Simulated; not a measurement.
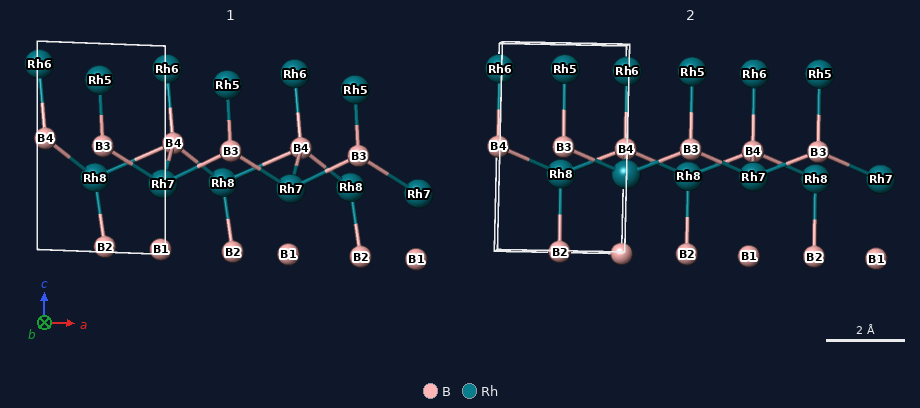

Two geometries of solid BRh (built on the zinc blende_216 type) (coarse preliminary run), drawn at one scale. One is the start of a relaxation, the other its converged end. Style: ball-and-stick. Shown: the cell of the calculation, repeated 3 × 1 × 1 with one cell outlined, along the b axis.

Computed with an electronic-structure code, DFT PBE, scalar-relativistic, plane waves, PAW. (plane-wave cutoff 420 eV; k-point mesh 6 × 4 × 4; occupations gaussian; smearing width 0.1 eV; no spin polarisation; cell and atoms relaxed; force threshold 0.015 eV/Å; at most 120 steps)

Q: Which of the two is the end point?

A: Structure 2 is the relaxed one. Over 4 accepted moves (5 points after the start) the energy falls by 3.085 eV per cell of the calculation. The largest force component goes from 4.8 to 0.0011 eV/Å. The pressure goes from 8.16 to 0.00 GPa. The SCF was repeated once at an unchanged geometry on a basis and grid sized afresh for the cell, which shifted the energy by 1.4 meV per cell of the calculation at most. Rh5 moves most relative to the cell: 0.30 Å roughly along [1 2 3]. By element the largest moves are Rh 0.30 Å, B 0.28 Å. The volume changes by −1.8 %, with a 3.319 → 3.303 Å (−0.5 %), b 5.755 → 5.701 Å (−0.9 %), c 5.705 → 5.700 Å (−0.1 %), α 108.7° → 109.4°, β 92.6° → 90.0°, γ 88.4° → 90.0°. Among the contacts that change: B4–Rh8 2.365 → 2.018 Å, B1–Rh7 1.721 → 2.018 Å, B3–Rh5 1.735 → 2.018 Å, B3–Rh8 2.295 → 2.018 Å. Bond angles that change, for instance: Rh7–B4–Rh8 90.6° → 109.4°, B1–Rh7–B4 127.9° → 109.4°, B3–Rh7–B4 92.6° → 109.4°. Within 0.06 Å the space group is P1 at the start and F-43m at the end; at a tighter tolerance it can be lower. The run took 2.8 min on 1 thread of Arm Neoverse V1, with other jobs on the host, peak memory 0.45 GiB.
